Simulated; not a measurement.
**Geometry relaxation, with input and output: Rh**

Rh (P6/mmm, 1 atom in the cell), computed with DFT, PBEsol, PAW with the program's default frozen-core files, scalar-relativistic, no spin polarisation.

The structure was built on a prototype by a generator; it need not be a known phase. Its volume is 0.61 times that of the source entry. It belongs to a series of runs on one base structure; here: simple_hexagonal relaxed under pressure, PAW files.

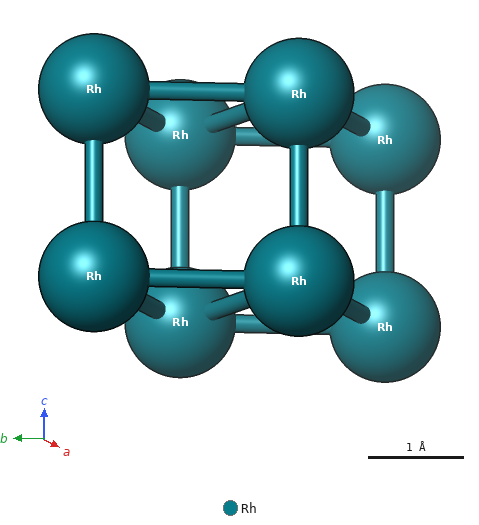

Figure 1. The structure as given in the input (ball-and-stick view of the cell of the calculation, seen at an oblique angle). An atom can appear more than once, as a periodic image. Near neighbours in the periodic cell (some may lie outside the picture): Rh has 8 Rh at 2.03 to 2.16 Å.

### Results in brief

| quantity | value |
| --- | --- |
| outcome | converged |
| space group (tolerance 0.01 Å) | P6/mmm (191) |
| electrons treated | 17 |
| free energy | −6332.3101 eV |
| Fermi energy | 40.181 eV |
| pressure | 510.00 GPa |
| final volume | 8.44 Å³ |
| largest force (length of the vector) at the end | under 0.001 eV/Å |
| final cell | a = 2.175 Å, b = 2.175 Å, c = 2.061 Å, α = 90.00°, β = 90.00°, γ = 120.00° |
| hardware | 1 thread of Arm Neoverse V2, 112 GiB of memory available, shared host |
| wall time | 20 s |
| peak memory | 0.34 GiB |

### Remarks

The cell was relaxed to the target pressure of the input; what is minimised is then the enthalpy E + pV.

### Input file
```yaml
crystal:
  lattice:
    - [2.1644677064, 0.0, 0.0]
    - [-1.0822338532, 1.8744840194, 0.0]
    - [0.0, 0.0, 2.034599644]
  atoms:
    - { symbol: Rh, position: [0.0, 0.0, 0.0] }
kpoints:
  mp_grid: { grid: [20, 20, 19] }
scf:
  occupations: { method: fermi_dirac, width: 0.1 }
hamiltonian:
  xc: pbesol
  pseudopotentials: { kind: paw }
output:
  forces: true
  stress: true
  eigenvalues: true
  write_density: true
  write_potential: true
  elf: true
  volumetric_format: npy
relax:
  f_tol: 0.005
  max_steps: 40
  cell: { p_target: 510.0, stress_tol: 0.255 }
```

Command:
```bash
dft run input.yaml --threads 1 --pin off --max-ram 3584MiB --backend cpu --events-out ev --progress --plain --runs-dir out
```

### The program's output
```
Engine: dft, aarch64-unknown-linux-gnu
Pseudopotentials: kind: paw
Pseudopotential: Rh, paw, valence charge 17, recommended cutoff 420 eV (normal), Rh.paw
Functional definition: PBEsol
  exchange = pbesol_x
  correlation = pbesol_c
Crystal: 1 atoms, lattice volume = 8.255 Å³
Basis set: ecut = 420 eV, 151 PW (Γ), exchange–correlation on 30×30×30 points (8 copies of the dense FFT grid, shifted against one another)
Bands: 13, of which v1, the nominal top of the filled ones, is band 9 counted from 1 (8 counted from 0)
Symmetry: 24 space group operations
Space group: P6/mmm (ITA 191), of the structure as read, at distance tolerance 2.0e-5 Å
k-points: 440 of 7600
Non-local potential: Rh, projectors of the file, l = 0: 3, l = 1: 2, l = 2: 2, l = 3: 1
PAW form: soft (Blöchl's): semilocal exchange-correlation on the pseudo side does not see the compensation charge
PAW frozen core: Rh, regenerated for the run's functional, and the local potential with it (the file was generated under x = pbe(κ = 0.804, μ = 0.2195149727645171), c = pbe(β = 0.06672455060314922))
PAW one-centre angular grid: Rh, 590 points (default); XC on 64 Gauss nodes
Initial density: superposition of atomic densities (neutral atoms: chi_scale 0, normalization atom), corrected by the library's trained network
Initial wavefunctions: pseudopotential atomic-orbital guess
Functional: x = pbesol(κ = 0.804, μ = 0.12345679012345678), c = pbesol(β = 0.046)
SCF iter   1: F=—  HF=-6331.748043 eV  |F-HF|=—  |Δ(HF+E_count)|=         —  Δρ=4.70e-2  dr2=1.10e-1  ethr=1.77e-3  ⟨swp⟩=5.1  Hψ=33193  notcnv=0
preconditioner: auto → none  [metal: Δε(μ)=0.005 eV  Ē_g=20.970 eV  σ=0.100 eV  W_gap=0.01  n_scr=0 (ndim 8)  ℏωp=38.8 eV  f_vac=0.000  D(μ)=0.72/eV (n_scr^D=8)]
SCF iter   2: F=—  HF=-6331.693042 eV  |F-HF|=—  |Δ(HF+E_count)|=   5.50e-2  Δρ=9.64e-3  dr2=2.90e-3  ethr=6.47e-4  ⟨swp⟩=2.9  Hψ=13450  notcnv=0  defer=61
SCF iter   3: F=—  HF=-6331.687581 eV  |F-HF|=—  |Δ(HF+E_count)|=   5.46e-3  Δρ=2.91e-3  dr2=1.73e-4  ethr=1.71e-5  ⟨swp⟩=2.5  Hψ=9538  notcnv=0  defer=61
SCF iter   4: F=—  HF=-6331.686773 eV  |F-HF|=—  |Δ(HF+E_count)|=   8.08e-4  Δρ=7.19e-4  dr2=7.43e-6  ethr=1.02e-6  ⟨swp⟩=2.8  Hψ=8827  notcnv=0  defer=61
SCF iter   5: F=—  HF=-6331.686733 eV  |F-HF|=—  |Δ(HF+E_count)|=   4.01e-5  Δρ=1.16e-4  dr2=2.08e-7  ethr=4.37e-8  ⟨swp⟩=2.1  Hψ=9020  notcnv=0  defer=61
SCF iter   6: F=-6331.686733 eV  HF=-6331.686733 eV  |F-HF|=5.33e-10  |Δ(HF+E_count)|=   5.08e-8  Δρ=4.16e-6  dr2=5.14e-10  ethr=5.88e-10  ⟨swp⟩=10.3  Hψ=38911  notcnv=0
SCF 1 converged in 6 iterations: F = -6331.686733 eV  dr2 = 5.14e-10
  greatest PAW one-centre occupation: 1.003 electrons in one spin orbital (limit 2), on the Rh atom at site 0 (counted from 0), in its partial waves of l = 1
relax step   1: F+E_penalty+E_count = -6331.68673303 eV  Δ(F+E_penalty+E_count) = +0.000e0 eV  max|allowed force component| = 0.000e0 eV/Å  Δτ_max = 0.0000 Å  P = +558.140 GPa  Ω = 8.255 Å³  (6 SCF iters, dr2 threshold 1.00e-7 eV, accepted)
Crystal: 1 atoms, lattice volume = 8.824 Å³
Basis set: ecut = 420 eV, 163 PW (Γ), exchange–correlation on 30×30×30 points (8 copies of the dense FFT grid, shifted against one another)
Initial density: handed on by an earlier stage of this run
Initial wavefunctions: those handed on with the density
iter 1 solved again at ethr=5.14e-5 eV; its pass at ethr=3.10e-3 eV (dr2=8.74e-3 eV) is discarded
SCF iter   1: F=—  HF=-6333.403545 eV  |F-HF|=—  |Δ(HF+E_count)|=         —  Δρ=1.26e-2  dr2=8.62e-3  ethr=5.14e-5  ⟨swp⟩=1.0  Hψ=41004  notcnv=0
preconditioner: auto → none  [metal: Δε(μ)=0.001 eV  Ē_g=20.011 eV  σ=0.100 eV  W_gap=0.00  n_scr=2 (ndim 8)  ℏωp=37.5 eV  f_vac=0.000  D(μ)=0.73/eV (n_scr^D=8)]
SCF iter   2: F=—  HF=-6333.401593 eV  |F-HF|=—  |Δ(HF+E_count)|=   1.95e-3  Δρ=2.20e-3  dr2=6.69e-5  ethr=5.07e-5  ⟨swp⟩=2.1  Hψ=9112  notcnv=0
SCF iter   3: F=—  HF=-6333.401828 eV  |F-HF|=—  |Δ(HF+E_count)|=   2.35e-4  Δρ=1.02e-3  dr2=1.45e-5  ethr=3.93e-7  ⟨swp⟩=2.0  Hψ=9352  notcnv=0
SCF iter   4: F=—  HF=-6333.401918 eV  |F-HF|=—  |Δ(HF+E_count)|=   8.96e-5  Δρ=1.14e-4  dr2=4.34e-7  ethr=8.51e-8  ⟨swp⟩=2.5  Hψ=8155  notcnv=0
SCF iter   5: F=-6333.401918 eV  HF=-6333.401918 eV  |F-HF|=7.96e-9  |Δ(HF+E_count)|=   7.43e-8  Δρ=2.55e-5  dr2=1.81e-8  ethr=5.88e-10  ⟨swp⟩=9.7  Hψ=38175  notcnv=0
SCF 2 converged in 5 iterations: F = -6333.401918 eV  dr2 = 1.81e-8
  greatest PAW one-centre occupation: 1.001 electrons in one spin orbital (limit 2), on the Rh atom at site 0 (counted from 0), in its partial waves of l = 1
relax step   2: F+E_penalty+E_count = -6333.40191795 eV  Δ(F+E_penalty+E_count) = -1.715e0 eV  max|allowed force component| = 0.000e0 eV/Å  Δτ_max = 0.0000 Å  P = +424.897 GPa  Ω = 8.824 Å³  energy of the carried Pulay correction = -1.526e-3 eV  (5 SCF iters, dr2 threshold 1.00e-7 eV, rejected (line search))
Crystal: 1 atoms, lattice volume = 8.452 Å³
iter 1 solved again at ethr=1.36e-5 eV; its pass at ethr=3.10e-3 eV (dr2=2.32e-3 eV) is discarded
SCF iter   1: F=—  HF=-6332.346755 eV  |F-HF|=—  |Δ(HF+E_count)|=         —  Δρ=7.51e-3  dr2=2.79e-3  ethr=1.36e-5  ⟨swp⟩=1.5  Hψ=41577  notcnv=0
preconditioner: auto → none  [metal: Δε(μ)=0.018 eV  Ē_g=20.678 eV  σ=0.100 eV  W_gap=0.04  n_scr=2 (ndim 8)  ℏωp=38.3 eV  f_vac=0.000  D(μ)=0.70/eV (n_scr^D=8)]
SCF iter   2: F=—  HF=-6332.346200 eV  |F-HF|=—  |Δ(HF+E_count)|=   5.55e-4  Δρ=1.39e-3  dr2=2.17e-5  ethr=1.36e-5  ⟨swp⟩=2.0  Hψ=8405  notcnv=0
SCF iter   3: F=—  HF=-6332.346317 eV  |F-HF|=—  |Δ(HF+E_count)|=   1.17e-4  Δρ=6.26e-4  dr2=5.22e-6  ethr=1.28e-7  ⟨swp⟩=2.1  Hψ=9239  notcnv=0
SCF iter   4: F=—  HF=-6332.346344 eV  |F-HF|=—  |Δ(HF+E_count)|=   2.68e-5  Δρ=6.62e-5  dr2=1.29e-7  ethr=3.07e-8  ⟨swp⟩=2.3  Hψ=7969  notcnv=0
SCF iter   5: F=—  HF=-6332.346344 eV  |F-HF|=—  |Δ(HF+E_count)|=   3.49e-7  Δρ=9.25e-6  dr2=3.02e-9  ethr=7.61e-10  ⟨swp⟩=2.3  Hψ=8169  notcnv=0
SCF iter   6: F=-6332.346344 eV  HF=-6332.346344 eV  |F-HF|=8.09e-11  |Δ(HF+E_count)|=  8.69e-10  Δρ=2.65e-6  dr2=1.44e-10  ethr=1.53e-12  ⟨swp⟩=7.8  Hψ=31074  notcnv=0
SCF 3 converged in 6 iterations: F = -6332.346344 eV  dr2 = 1.44e-10
  greatest PAW one-centre occupation: 1.002 electrons in one spin orbital (limit 2), on the Rh atom at site 0 (counted from 0), in its partial waves of l = 1
relax step   3: F+E_penalty+E_count = -6332.34634442 eV  Δ(F+E_penalty+E_count) = -6.596e-1 eV  max|allowed force component| = 0.000e0 eV/Å  Δτ_max = 0.0000 Å  P = +507.164 GPa  Ω = 8.452 Å³  energy of the carried Pulay correction = -5.418e-4 eV  (6 SCF iters, accepted)
Crystal: 1 atoms, lattice volume = 8.442 Å³
iter 1 solved again at ethr=4.10e-8 eV; its pass at ethr=3.10e-3 eV (dr2=6.97e-6 eV) is discarded
SCF iter   1: F=—  HF=-6332.311691 eV  |F-HF|=—  |Δ(HF+E_count)|=         —  Δρ=3.70e-4  dr2=3.86e-6  ethr=4.10e-8  ⟨swp⟩=2.9  Hψ=38931  notcnv=0
preconditioner: auto → none  [metal: Δε(μ)=0.009 eV  Ē_g=20.689 eV  σ=0.100 eV  W_gap=0.02  n_scr=2 (ndim 8)  ℏωp=38.3 eV  f_vac=0.000  D(μ)=0.70/eV (n_scr^D=8)]
SCF iter   2: F=—  HF=-6332.311702 eV  |F-HF|=—  |Δ(HF+E_count)|=   1.14e-5  Δρ=1.18e-4  dr2=1.41e-7  ethr=2.27e-8  ⟨swp⟩=2.3  Hψ=8374  notcnv=0
SCF iter   3: F=-6332.311702 eV  HF=-6332.311702 eV  |F-HF|=2.79e-8  |Δ(HF+E_count)|=   1.21e-7  Δρ=4.03e-5  dr2=1.82e-8  ethr=5.88e-10  ⟨swp⟩=8.8  Hψ=36115  notcnv=0
SCF 4 converged in 3 iterations: F = -6332.311702 eV  dr2 = 1.82e-8
relax step   4: F+E_penalty+E_count = -6332.31170247 eV  Δ(F+E_penalty+E_count) = +3.464e-2 eV  max|allowed force component| = 0.000e0 eV/Å  Δτ_max = 0.0000 Å  P = +509.830 GPa  Ω = 8.442 Å³  energy of the carried Pulay correction = -5.112e-4 eV  (3 SCF iters, dr2 threshold 1.00e-7 eV, accepted)
Crystal: 1 atoms, lattice volume = 8.441 Å³
iter 1 solved again at ethr=5.96e-10 eV; its pass at ethr=3.10e-3 eV (dr2=1.01e-7 eV) is discarded
SCF iter   1: F=—  HF=-6332.309585 eV  |F-HF|=—  |Δ(HF+E_count)|=         —  Δρ=3.40e-5  dr2=4.97e-8  ethr=5.96e-10  ⟨swp⟩=3.1  Hψ=40151  notcnv=0
preconditioner: auto → none  [metal: Δε(μ)=0.008 eV  Ē_g=20.690 eV  σ=0.100 eV  W_gap=0.02  n_scr=2 (ndim 8)  ℏωp=38.3 eV  f_vac=0.000  D(μ)=0.70/eV (n_scr^D=8)]
SCF iter   2: F=-6332.309597 eV  HF=-6332.309597 eV  |F-HF|=9.63e-9  |Δ(HF+E_count)|=   1.22e-5  Δρ=9.08e-6  dr2=1.52e-9  ethr=2.92e-10  ⟨swp⟩=9.3  Hψ=35872  notcnv=0
SCF 5 converged in 2 iterations: F = -6332.309597 eV  dr2 = 1.52e-9
relax step   5: F+E_penalty+E_count = -6332.30959713 eV  Δ(F+E_penalty+E_count) = +2.105e-3 eV  max|allowed force component| = 0.000e0 eV/Å  Δτ_max = 0.0000 Å  P = +509.998 GPa  Ω = 8.441 Å³  energy of the carried Pulay correction = -5.096e-4 eV  (2 SCF iters, dr2 threshold 1.00e-7 eV, accepted)
Initial wavefunctions: pseudopotential atomic-orbital guess (no wavefunctions were taken with the density)
iter 1 solved again at ethr=2.83e-8 eV; its pass at ethr=3.10e-3 eV (dr2=4.80e-6 eV) is discarded
SCF iter   1: F=—  HF=-6332.310099 eV  |F-HF|=—  |Δ(HF+E_count)|=         —  Δρ=4.54e-4  dr2=4.23e-7  ethr=2.83e-8  ⟨swp⟩=3.3  Hψ=48008  notcnv=0
preconditioner: auto → none  [metal: Δε(μ)=0.008 eV  Ē_g=20.689 eV  σ=0.100 eV  W_gap=0.02  n_scr=2 (ndim 8)  ℏωp=38.3 eV  f_vac=0.000  D(μ)=0.70/eV (n_scr^D=8)]
SCF iter   2: F=—  HF=-6332.310115 eV  |F-HF|=—  |Δ(HF+E_count)|=   1.51e-5  Δρ=2.27e-4  dr2=1.03e-7  ethr=2.49e-9  ⟨swp⟩=1.7  Hψ=6137  notcnv=0
SCF iter   3: F=—  HF=-6332.310116 eV  |F-HF|=—  |Δ(HF+E_count)|=   1.27e-6  Δρ=1.22e-5  dr2=5.65e-9  ethr=6.08e-10  ⟨swp⟩=1.1  Hψ=5755  notcnv=0
SCF iter   4: F=-6332.310116 eV  HF=-6332.310116 eV  |F-HF|=4.55e-12  |Δ(HF+E_count)|=  6.57e-10  Δρ=1.51e-6  dr2=3.42e-11  ethr=1.53e-12  ⟨swp⟩=5.5  Hψ=30757  notcnv=0
SCF 6 converged in 4 iterations: F = -6332.310116 eV  dr2 = 3.42e-11
relax step   6: F+E_penalty+E_count = -6332.31011577 eV  Δ(F+E_penalty+E_count) = -5.186e-4 eV  max|allowed force component| = 0.000e0 eV/Å  Δτ_max = 0.0000 Å  P = +510.003 GPa  Ω = 8.441 Å³  stress off target by 7.76e-3 GPa  SCF on the basis re-selected at this cell (its energy is not comparable with the rows above)  (4 SCF iters)
```

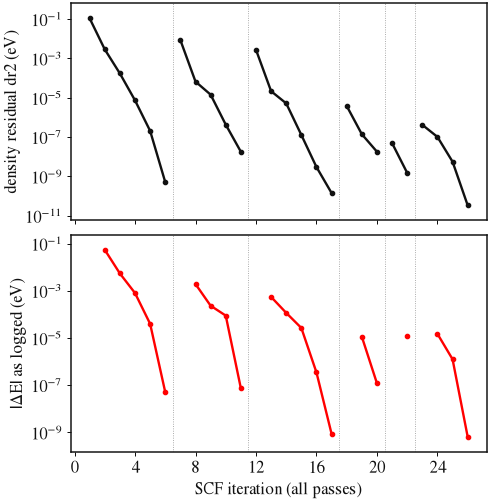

Figure 2. Convergence of the self-consistent field: density residual dr2 and size of the energy change against the SCF iteration. The dotted lines part the SCF passes of the relaxation: geometry steps, rejected trials and re-solves on a re-selected basis. The 6 passes take 2 to 6 iterations each, 26 in all.

```
basis re-selected at this cell: Δ(F+E_penalty+E_count) = -5.186e-4 eV, ΔP = +0.005 GPa vs the last step (what re-selecting the basis moved, of the pressure what is left beyond the Pulay correction that the steps carried, after the strain that the cell walked since its last selection, with what the two solves' SCF thresholds leave and, on support functions, any second-order correction that the steps lacked; it is no measure of the basis error at this ecutwfc). This SCF's stress stands 7.76e-3 GPa from its target on what of the cell is left free (relax.cell.stress_tol is 2.55e-1 GPa) and its largest allowed force component is 0.00e0 eV/Å (relax.f_tol is 5.00e-3 eV/Å): within both
SCF converged after 4 iterations
Free energy (F): -6332.310116 eV
Harris-Foulkes:  -6332.310116 eV  (|F-HF|=4.55e-12)
Internal energy: -6332.287101 eV  (E = F + TS)
E sigma→0 (E₀):  -6332.298608 eV
Entropy (-TS):   -0.023015 eV (-23.015 meV/atom)
Fermi energy:    40.180546 eV
--- Per-component energies (eV) ---
  E_band       = 173.979136
  E_kinetic    = 607.917603
  E_local      = -1020.935128  (includes V_loc(G=0)·N_el)
  E_nonlocal   = 369.403331
  E_hartree    = 394.215194
  E_xc         = -229.712691
  E_vxc        = -290.127761  (∫ρ·V_xc dr)
  E_paw        = -3530.391742  (= ΣΔE_a)
  E_vpaw       = -280.710100  (= ΣTr[D̂ρ^β])
  E_aug_tail   = 0.000868  (compensation charges beyond the density's cutoff)
  E_ewald      = -2923.060735
  E_core_change = 0.276200  (= ΣΔE_core)
  E_smearing   = -0.023015  (= −TS)
  E_closure    = 0.000000  (closes the sum)
  Σ components = -6332.310116   (vs F -6332.310116, Δ=0.00e0)
--- Forces (eV/Å), atoms counted from 1 ---
  atom   1  Rh     0.00000000     0.00000000     0.00000000
  max |Σ_I F_I| component: 3.29e-32 eV/Å
--- Stress (GPa, compression-positive) ---
      510.000670      -0.000000      -0.000000
       -0.000000     510.000670       0.000000
       -0.000000       0.000000     510.007764
  P = ⅓ Tr σ = 510.0030 GPa (5100.030 kbar)
--- Band table (eV; the first three rows and the last of 440) ---
  k-point 0: bands = ["-41.3343", "-6.8823", "-6.8823", "-6.7991", "28.1810", "28.8331", "33.7449", "33.7449", "42.5187", "42.5187", "54.3433", "60.8401", "68.1045"]
  k-point 1: bands = ["-41.3136", "-6.9364", "-6.8713", "-6.8713", "28.3160", "29.0520", "33.7766", "33.7766", "42.3225", "42.3225", "54.4212", "60.2617", "68.5218"]
  k-point 2: bands = ["-41.2534", "-7.3255", "-6.8397", "-6.8397", "28.6000", "29.7956", "33.8693", "33.8693", "41.7791", "41.7791", "54.6478", "58.8430", "69.7283"]
  k-point 439: bands = ["-39.5491", "-10.1568", "-9.3953", "-9.0027", "28.6656", "29.6408", "35.2876", "36.7922", "44.3706", "56.5450", "59.3696", "59.8245", "61.8392"]
--- Relaxed structure (5 steps of the walk, 4 accepted, 1 SCFs on fresh bases) ---
  F+E_penalty+E_count = -6332.31011577 eV   max|allowed force component| = 0.000e0 eV/Å   (the final SCF, on the basis selected at the relaxed cell)
  cell:  # Å, volume = 8.4409 Å³
    - [2.174775849968962, 0.0, 0.0]
    - [-1.087387924984481, 1.8834111336100159, 0.0]
    - [0.0, 0.0, 2.060756794738682]
  atoms:
    - { symbol: Rh, position: [0.0, 0.0, 0.0] }
```

### File rho_z.tsv
```
# z_ang	rho[e/angstrom^3]
# format = dft-planar-average/11
# lattice	2.174775850	0.000000000	0.000000000
# lattice	-1.087387925	1.883411134	0.000000000
# lattice	0.000000000	0.000000000	2.060756795
# sites	1
# site	45	0.000000000	0.000000000	0.000000000
0.000000	3.871986e0
0.137384	3.676332e0
0.274768	3.127041e0
0.412151	2.370515e0
0.549535	1.626483e0
0.686919	1.057060e0
0.824303	7.215755e-1
0.961687	5.901061e-1
1.099070	5.901061e-1
1.236454	7.215755e-1
1.373838	1.057060e0
1.511222	1.626483e0
1.648605	2.370515e0
1.785989	3.127041e0
1.923373	3.676332e0
```

### File v_z.tsv
```
# z_ang	v_es[eV]	v_tot[eV]
# format = dft-planar-average/11
# xc	pbesol
# density_cutoff_ev	1680
# datasets	Rh=:simpson_from_first_knot:soft:shift=-741675
# lattice	2.174775850	0.000000000	0.000000000
# lattice	-1.087387925	1.883411134	0.000000000
# lattice	0.000000000	0.000000000	2.060756795
# sites	1
# site	45	0.000000000	0.000000000	0.000000000
0.000000	-3.031288e0	-2.380609e1
0.137384	-1.553485e0	-2.202319e1
0.274768	2.668451e0	-1.695494e1
0.412151	9.045268e0	-9.256300e0
0.549535	1.663004e1	-8.521077e-2
0.686919	2.404244e1	8.920990e0
0.824303	2.974079e1	1.586625e1
0.961687	3.266258e1	1.929764e1
1.099070	3.266258e1	1.929764e1
1.236454	2.974079e1	1.586625e1
1.373838	2.404244e1	8.920990e0
1.511222	1.663004e1	-8.521077e-2
1.648605	9.045268e0	-9.256300e0
1.785989	2.668451e0	-1.695494e1
1.923373	-1.553485e0	-2.202319e1
```

### Trajectory as extended XYZ (Å, eV, eV/Å), 6 frames, from step=1 to step=6
```
1
Lattice="2.1645 0.0000 0.0000 -1.0822 1.8745 0.0000 0.0000 0.0000 2.0346" Properties=species:S:1:pos:R:3:forces:R:3 step=1 energy=-6331.68673 pressure_GPa=558.14
Rh    0.0000    0.0000    0.0000    0.0000   0.0000   0.0000
1
Lattice="2.1934 0.0000 0.0000 -1.0967 1.8995 0.0000 0.0000 0.0000 2.1178" Properties=species:S:1:pos:R:3:forces:R:3 step=2 energy=-6333.40192 pressure_GPa=424.90 accepted=F
Rh    0.0000    0.0000    0.0000    0.0000   0.0000   0.0000
1
Lattice="2.1747 0.0000 0.0000 -1.0873 1.8833 0.0000 0.0000 0.0000 2.0638" Properties=species:S:1:pos:R:3:forces:R:3 step=3 energy=-6332.34634 pressure_GPa=507.16
Rh    0.0000    0.0000    0.0000    0.0000   0.0000   0.0000
1
Lattice="2.1750 0.0000 0.0000 -1.0875 1.8836 0.0000 0.0000 0.0000 2.0605" Properties=species:S:1:pos:R:3:forces:R:3 step=4 energy=-6332.31170 pressure_GPa=509.83
Rh    0.0000    0.0000    0.0000    0.0000   0.0000   0.0000
1
Lattice="2.1748 0.0000 0.0000 -1.0874 1.8834 0.0000 0.0000 0.0000 2.0608" Properties=species:S:1:pos:R:3:forces:R:3 step=5 energy=-6332.30960 pressure_GPa=510.00
Rh    0.0000    0.0000    0.0000    0.0000   0.0000   0.0000
1
Lattice="2.1748 0.0000 0.0000 -1.0874 1.8834 0.0000 0.0000 0.0000 2.0608" Properties=species:S:1:pos:R:3:forces:R:3 step=6 energy=-6332.31012 pressure_GPa=510.00
Rh    0.0000    0.0000    0.0000    0.0000   0.0000   0.0000
```

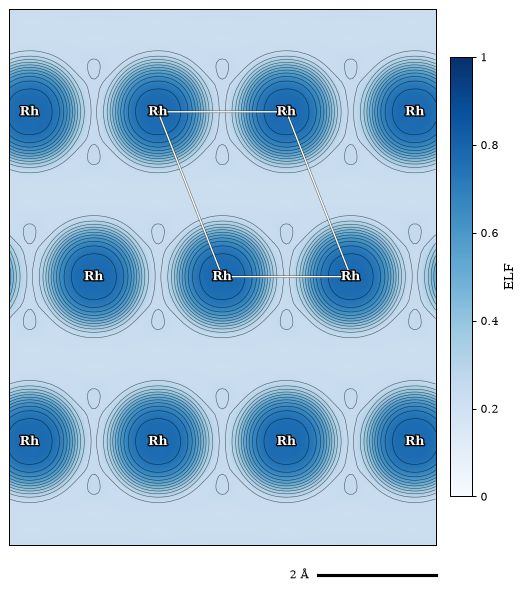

Figure 3. Electron localisation function on the (101) plane of the conventional cell. Atoms in the plane: Rh. Rh–Rh (2.17 Å): the ELF is about 0.25 at the midpoint; no localised pair between them. The strong features right at Rh lie inside the PAW spheres (semicore, d or f shells) and say nothing about bonding. In a PAW calculation such maps are meaningful between the atoms, not at the nuclei.
